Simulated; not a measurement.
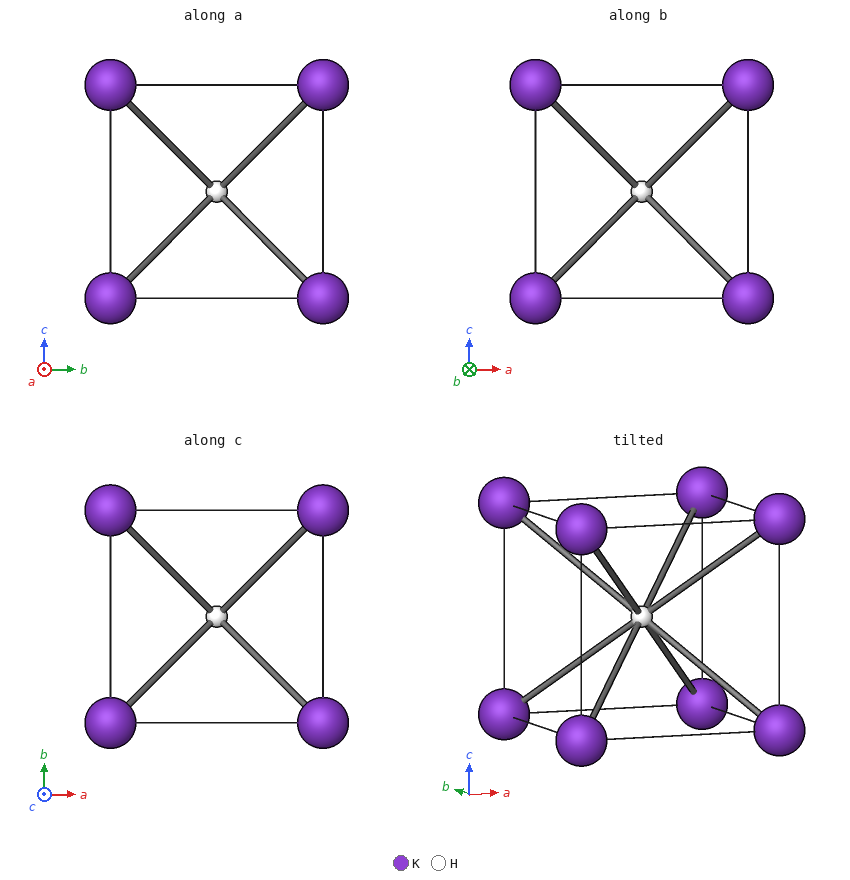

The structure above is drawn in ball-and-stick style and viewed along the a axis, along the b axis, along the c axis and slightly off an axis. The box is the unit cell; atoms on or close to its faces, edges and corners are drawn wherever they repeat.

Lattice parameters: a = 3.352 Å, b = 3.352 Å, c = 3.364 Å, α = 90.00°, β = 90.00°, γ = 90.00°. Put a along x and b in the xy plane.

> Turn the picture into a POSCAR file.

```
K H
1.0
     3.352    0.000    0.000
     0.000    3.352    0.000
     0.000    0.000    3.364
K H
1 1
Direct
  0.0000 0.0000 0.0000
  0.5000 0.5000 0.5000
```

It goes back to a structure type filled with these elements by a generator (whether the compound takes this form wasn't checked). The cell was then strained or its atoms displaced on purpose. The program was used for an electronic-structure calculation on it.

Time and hardware: the r2SCAN single point behind this (2 atoms in its input) needed 4.2 s on 4 threads (processor not recorded). The command was `dft run input.yaml --threads 4 --pin off --max-ram 3686MiB --backend cpu --events-out ev --progress --plain --runs-dir out`. The program was a development build.
